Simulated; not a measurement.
System: Cd, space group Pm-3m (No. 221).

The given structure:
```cif
data_structure
_symmetry_space_group_name_H-M 'P 1'
_symmetry_Int_Tables_number 1
_cell_length_a 2.9040
_cell_length_b 2.9040
_cell_length_c 2.9040
_cell_angle_alpha 90.000
_cell_angle_beta 90.000
_cell_angle_gamma 90.000
_cell_volume 24.49
loop_
_atom_site_label
_atom_site_type_symbol
_atom_site_fract_x
_atom_site_fract_y
_atom_site_fract_z
_atom_site_occupancy
Cd1 Cd 0.00000 0.00000 0.00000 1
```

How it was computed, with an electronic-structure code: plane-wave DFT, scalar-relativistic PAW made under PBE with cores redone for the functional, no dispersion; the given relaxed cell is scaled uniformly, energy at zero smearing counts from the unscaled cell, pressure at the given Fermi-Dirac smearing is positive in compression. Level: PBEsol, no spin polarisation.

- wave cutoff: 420 eV
- smearing width: 0.1 eV
- k mesh: 12×12×12

V(given) is 24.49 Å³/atom.

Predict the energy change per atom and pressure against V/V(given). The V/V(given) takes the values 0.88, 0.92, 0.96, 1.00, 1.04, 1.08, 1.12.

A third-order Birch–Murnaghan fit gives V0 = 24.51 Å³/atom, B0 = 42.1 GPa and B′ = 5.8. The energy change per atom is 62.83 meV at V/V(given) 0.88 and 35.38 meV at 1.12; the lowest computed point is at V/V(given) 1.00 (0.00 meV), and no other minimum shows. The pressure falls from 7.95 GPa at V/V(given) 0.88 to −3.40 GPa at 1.12, and changes sign near 1.00.

| V/V(given) | energy change per atom (meV) | pressure (GPa) |
| --- | --- | --- |
| 0.88 | 62.83 | 7.95 |
| 0.92 | 25.39 | 4.61 |
| 0.96 | 5.87 | 2.05 |
| 1.00 | 0.00 | 0.09 |
| 1.04 | 4.53 | −1.41 |
| 1.08 | 16.96 | −2.55 |
| 1.12 | 35.38 | −3.40 |

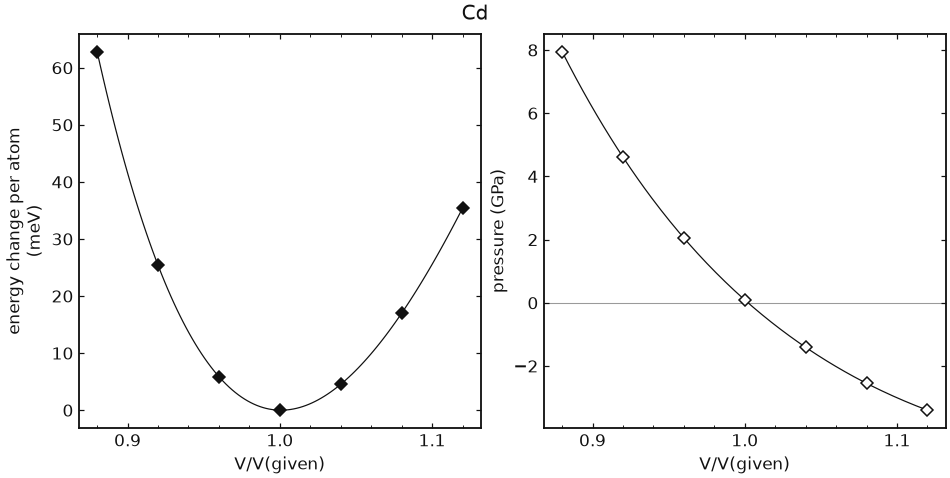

Time and hardware: 7 timed runs behind this (PBEsol equation of state) took 0.64 to 0.9 s of wall time each (median 0.71 s), on 2 threads of Intel Xeon Platinum 8488C (Sapphire Rapids). Launch command: `dft run input.yaml --threads 2 --pin off --max-ram 5120MiB --backend cpu --events-out ev --progress --plain --runs-dir out`. The hosts were shared, and the program was a development build.
